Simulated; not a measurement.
**TaO$_{2}$: density, localisation and related maps**

```yaml
crystal:
  lattice:
    - [3.66175, 0.00000, 0.00000]
    - [-1.83087, 3.17117, 0.00000]
    - [0.00000, 0.00000, 3.21628]
  atoms:
    - { symbol: Ta, position: [0.00000, 0.00000, 0.45388] }
    - { symbol: O, position: [0.33333, 0.66667, 0.49782] }
    - { symbol: O, position: [0.66667, 0.33333, 0.49782] }
```

Space group P6mm; a structure generated by program, which may or may not match a known phase; computed without spin polarisation.

Theory: DFT PBE, scalar-relativistic, plane waves, PAW.

Core electrons are frozen (PAW), and the valence fields are smoothed inside the atomic spheres.

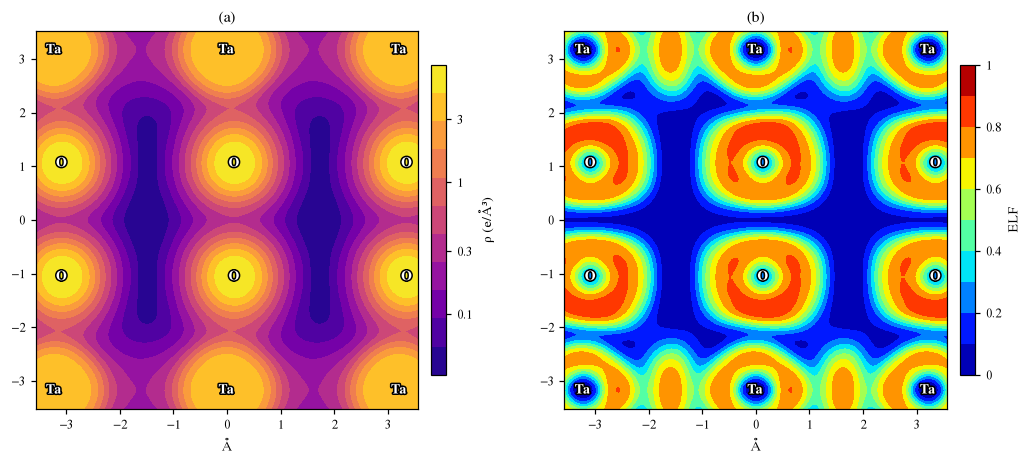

Figure 1. (a) valence charge density (pseudo); (b) ELF on the (110) plane of the conventional cell.

Question: Describe what can be read from this map.

Answer: The plane passes through Ta and O nuclei. Ta–O (2.12 Å): the density is about 0.67 e/Å³ at the midpoint; the ELF peaks at about 0.85 in the valence shell of O, 0.6 Å from its nucleus, and drops to about 0.20 between the two atoms (no shared electron pair shows on this line). Between the atoms the lowest density in this plane is 0.03 e/Å³. The features right at Ta lie inside the PAW spheres, where the map follows smoothed inner orbitals and isn't to be read closely.

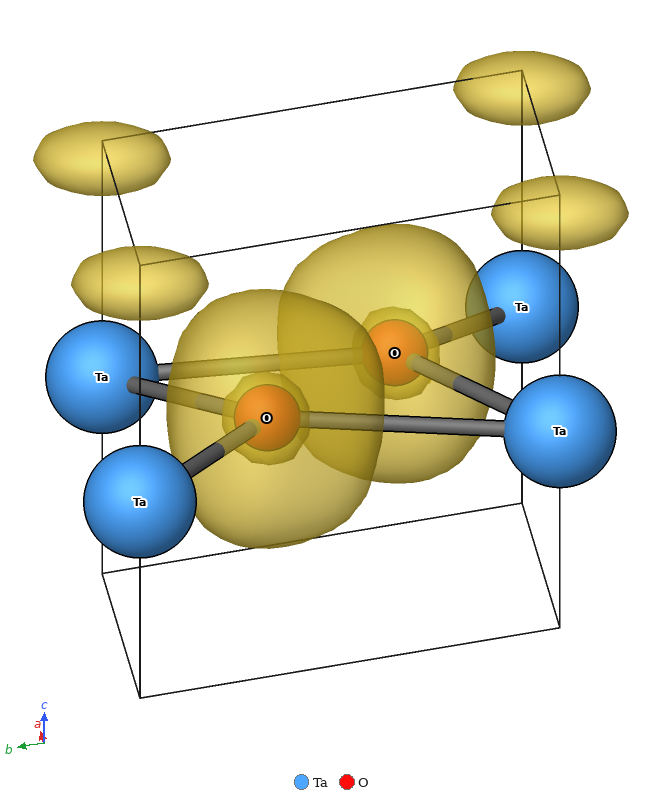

Figure 2. Isosurface of the ELF at 0.65 (yellow), seen at an oblique angle. Core shells and regions of very low density are left out. Sticks mark near contacts.

Question: Where are the electrons localised?

Answer: At this value the surface marks out two regions wrapped around O (the valence shell of each) and one pocket between the atoms, centred on no nucleus (multi-centre or interstitial), counted in one cell of 3 atoms. Regions shared between cells count once.

Question: What Bader charges does the calculation give?

Answer: Electrons move from Ta towards O. Bader charges: Ta +2.24 and O −1.12 e.

Question: Does the calculation give a band gap?

Answer: It has no gap at the Fermi level in this calculation; for some compounds with open d or f shells that is a failure of the functional, or of the magnetic order tried, and not a property.

A run of the PBE single point behind this (3 atoms in its input) needed 84 s of wall time on one thread of Intel Xeon Platinum 8259CL (Skylake/Cascade Lake), with a peak memory of 0.44 GiB. The command was `dft run input.yaml --threads 1 --pin off --max-ram 2560MiB --backend cpu --events-out ev --progress --plain --runs-dir out`. The host was shared with other jobs. The program was a development build.
